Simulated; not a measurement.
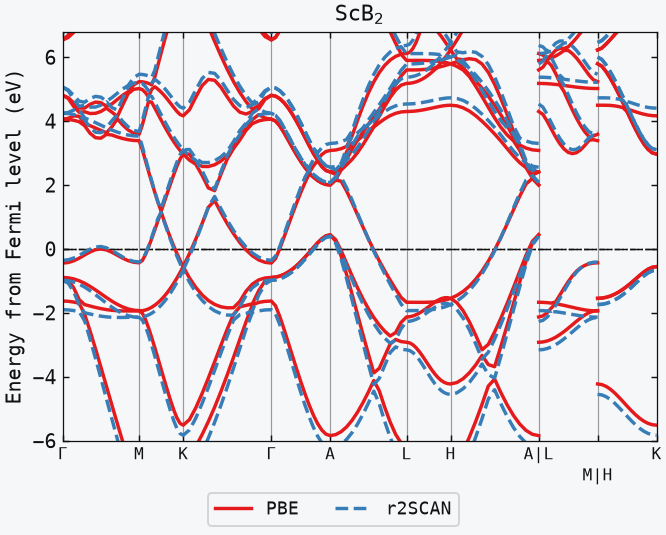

Band structures of ScB$_{2}$, space group P6/mmm (No. 191), 3 atoms in the cell, by two methods on the same cell. Each is counted from its own Fermi level.

> What changes from one method to the other?

Both give a metal. The 3 bands that come within 1 eV of the Fermi level differ by 0.16 eV on average and by 0.36 eV at most (between A and L).

Settings. PBE: DFT PBE, scalar-relativistic, plane waves, PAW, no spin polarisation, 18×18×14 k mesh, 420 eV cutoff, Gaussian smearing of 0.1 eV. r2SCAN: DFT r2SCAN, scalar-relativistic, plane waves, PAW, no spin polarisation, 18×18×14 k mesh, 500 eV cutoff, Gaussian smearing of 0.1 eV.

The structure is an invented one, so it need not be a known or stable phase.

Time and hardware: of two timed runs behind this (inputs of 3 atoms), the shorter took 21 s of wall time and the longer 28 s, on one thread of Intel Xeon 6975P-C (Granite Rapids). The hosts were shared with other jobs. The program was a development build.
